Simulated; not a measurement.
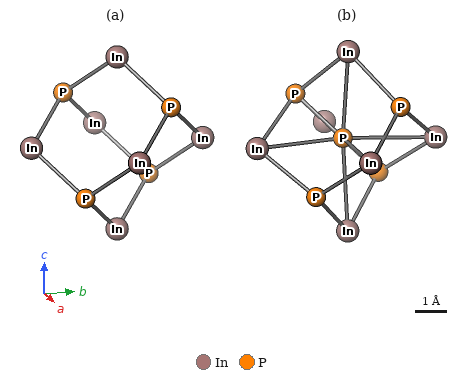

Left: perfect InP. Right: the same region with one point defect, after relaxing the atoms in a supercell of 128 sites. Style: ball-and-stick. Shown: the atoms within 3.8 Å of one point, slightly off an axis.

Theory: DFT, PBEsol, PAW, plane waves. Settings: plane-wave cutoff 420 eV; k-point mesh 1 × 1 × 1; mesh shifted by (0.25, 0.25, 0.25); collinear spin. Fermi-Dirac smearing of 0.01 eV. The axes drawn are those of the host's conventional cell.

### Which defect is it?

An extra phosphorus atom is put between the host's atoms (an interstitial).

The charge state of the cell is 0.

### How does the lattice respond?

The P atom starts with 4 P at 2.54 to 2.55 Å, 6 In at 2.94 Å around its place and ends with 4 P at 2.24 to 2.59 Å. Of the host's atoms, an indium atom moves furthest from its site, by 0.18 Å. The P atom itself moves 0.25 Å from where it was put. The cell's net moment is 2.88 μB.

Time and hardware: the PBEsol relaxation behind this (129 atoms in its input) needed 35 s of wall time on one NVIDIA GB200 GPU, with 8 threads of Arm Neoverse V2. The machine was shared with other jobs. The program was a development build.
